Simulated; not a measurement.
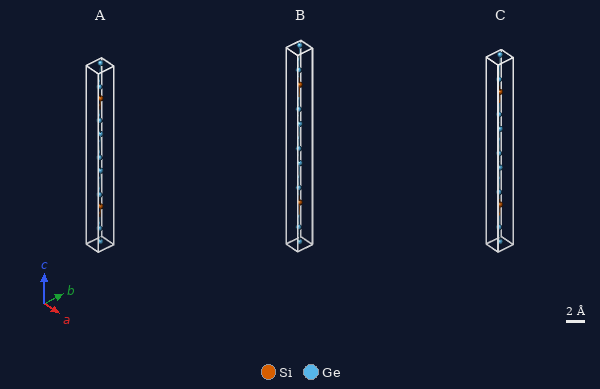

3 geometries from one relaxation of a crystal of SiGe$_{4}$ (a generated structure, set up in P-6m2) (coarse preliminary run), in shuffled order. A ball-and-stick model of the cell of the calculation, seen slightly off an axis.

Level of theory: DFT PBE, scalar-relativistic, plane waves, PAW. (plane-wave cutoff 420 eV; k-point mesh 6 × 6 × 1; occupations gaussian; smearing width 0.1 eV; no spin polarisation; cell and atoms relaxed; force threshold 0.04 eV/Å; at most 70 steps)

**Order the frames from highest to lowest energy.**

B, C, A. They are steps 0, 1, 7, at +55.0 meV per atom, +23.5 meV per atom relative to the last. The largest moves relative to the cell, 0.17 Å, are those of Ge atoms. By element the largest moves are Ge 0.17 Å, Si 0.05 Å. The drawn cell changes as follows: a = b 3.006 → 3.169 Å (+5.4 %), c 23.598 → 21.442 Å (−9.1 %); the volume changes by +1.0 %. Near-neighbour distances that change, for instance: Ge–Si 2.929 → 2.720 Å, Ge–Ge 3.006 → 3.169 Å, Ge–Ge 2.929 → 2.865 Å, Ge–Ge 2.929 → 2.899 Å. Among the angles between lasting bonds that change: Ge–Ge–Ge 107.3° → 101.2°, Ge–Ge–Ge 61.7° → 67.2°, Ge–Ge–Ge 61.7° → 66.3°. The space group stays P-6m2 (No. 187). Over 5 accepted moves (7 points after the start) the energy falls by 55.0 meV per atom. The largest force component goes from 0.43 to 0.026 eV/Å. Pressure: −0.03 GPa at the start and 0.01 GPa at the end. The line search rejected the trial step at point 5 of the run, counted from 0. The SCF was repeated once at an unchanged geometry on a basis and grid sized afresh for the cell, which shifted the energy by 0.2 meV per atom at most.

The PBE cell relaxation behind this (10 atoms in its input) took 61 s of wall time on one thread of Intel Xeon at 2.7 GHz, with a peak memory of 0.48 GiB. Command: `dft run input.yaml --threads 1 --pin off --max-ram 2560MiB --backend cpu --events-out ev --progress --plain --runs-dir out`. The host was shared, and the program was a development build.
